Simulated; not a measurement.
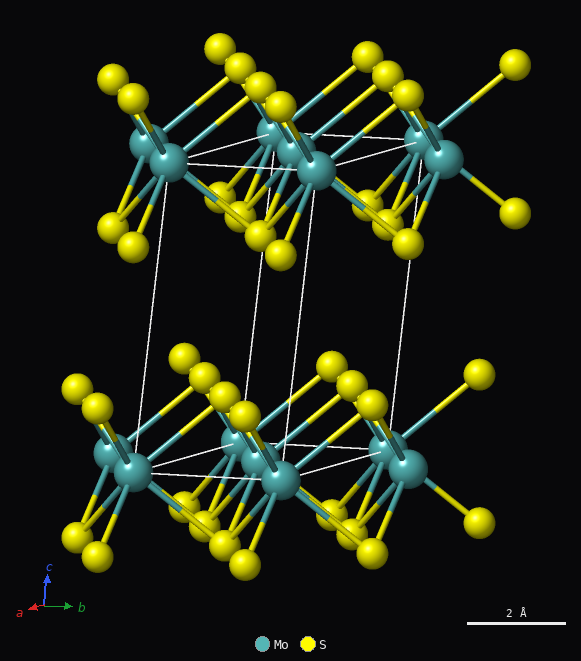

Crystal structure, ball-and-stick style, seen slightly off an axis. The outline marks the conventional unit cell. Periodic images bonded to atoms of the box are shown as well.

MoS2, space group Cm (No. 8), a = 5.500 Å, b = 3.302 Å, c = 6.460 Å, α = 90.00°, β = 106.49°, γ = 90.00°. The structure comes from a structure type filled with these elements by a generator (whether the compound takes this form wasn't checked). The cell was then strained or its atoms displaced on purpose. An electronic-structure calculation with the program was run on it.

This one geometry was computed with an electronic-structure code (DFT, plane waves, PAW) at three levels of theory: r2SCAN, PBE and HSE06.

Q: Which level gives the highest pressure at this volume, and what does that say about its equilibrium volume?

A: Highest: PBE (-1.2 GPa), which points to the largest equilibrium volume. Lowest, with the smallest volume: HSE06 (-5.8 GPa). Levels within 0.5 GPa of each other can't be told apart.

Q: How does the band gap change with the level of theory?

A: PBE: a gap of 0.61 eV, indirect; r2SCAN: a gap of 0.66 eV, indirect; HSE06: a gap of 1.03 eV, indirect.

Q: Collect the results in a table.

A:
| level | cutoff (eV) | k-mesh of the run's cell | gap (eV) | pressure (GPa) |
| --- | --- | --- | --- | --- |
| r2SCAN | 500 | 10×10×10 | 0.66 | -2.5 |
| PBE | 420 | 10×10×10 | 0.61 | -1.2 |
| HSE06 | 420 | 6×6×6 | 1.03 | -5.8 |

Gaps are taken on the k-mesh, the band path or extra points of each run.

Wall time of the runs with 3 atoms in the input: PBE single point, 17 s; r2SCAN single point, 40 s; HSE06 single point, 2.9 min. They ran on 2 threads of Arm Neoverse V1. Launch command: `dft run input.yaml --threads 2 --pin off --max-ram 2211MiB --backend cpu --events-out ev --progress --plain --runs-dir out`. This isn't a like-for-like benchmark. The hosts were shared, and the program was a development build.
